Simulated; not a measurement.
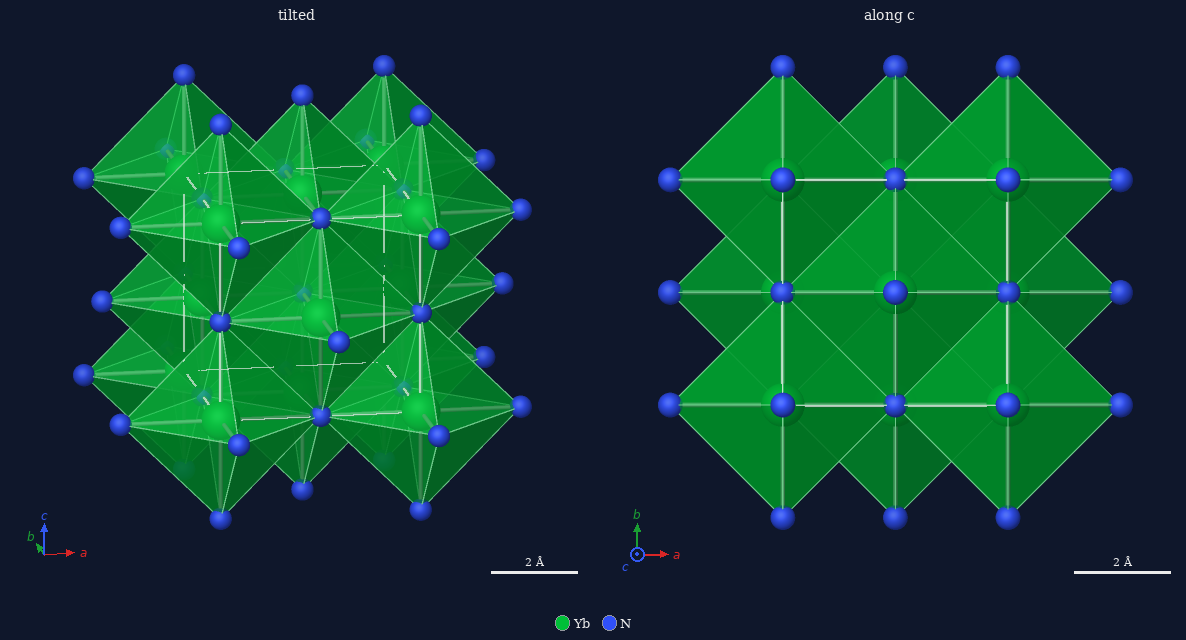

Drawn in the polyhedral manner and seen slightly off an axis and along the c axis. The lines enclose the conventional unit cell; boundary atoms appear with their images. A few atoms beyond the faces are included. Cell: a = 4.73 Å, b = 4.73 Å, c = 4.73 Å, α = 90.00°, β = 90.00°, γ = 90.00°.

Provenance: a generated cell, made by putting these elements into a known structure type (the compound may or may not exist in this form); not relaxed. It went into a calculation with the program.

Notes on the structure:

The compound is YbN. Its lattice is face-centred cubic, its space group Fm-3m (No. 225). Prototype: rock salt (NaCl type). Atoms per cell: 8 (4 Yb, 4 N). The polyhedra are YbN6 octahedra; they share corners and edges. The coordination shell of Yb holds six N in an octahedral arrangement at about 2.4 Å. Around each N lie six Yb in an octahedral arrangement at about 2.4 Å.

Computational set-up: DFT, PAW plane waves, PBEsol+U, an energy cutoff of 420 eV, k-points about 0.27 Å⁻¹ apart, Fermi-Dirac smearing of 0.04 eV, U_eff = 2.21 eV on Yb f, collinear spins.

Which atoms carry magnetic moments in this run, and how do they order?

The state reached is ferromagnetic. Sizes: Yb 0.7 μB; net moment 1.7 μB in the run's cell of 4 atoms.

How large a gap does the method give, if there is one?

No gap: in this calculation bands cross the Fermi level.

What net charge does each kind of atom have (Bader)?

Yb +1.70 e; N -1.70 e.

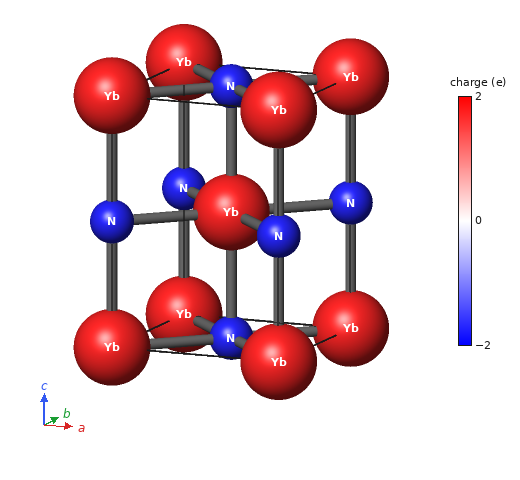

The atoms coloured by those charges. The run's cell of 4 atoms is drawn, so axes and origin can differ from the first picture.

Does this geometry sit at a stationary point of the energy?

No. All forces vanish to within 0.01 eV/Å. The pressure is 2.4 GPa, so the cell would expand.

Cost: the run behind this (4 atoms in its input) needed 7.2 min on one thread (processor not recorded). The program was a development build.
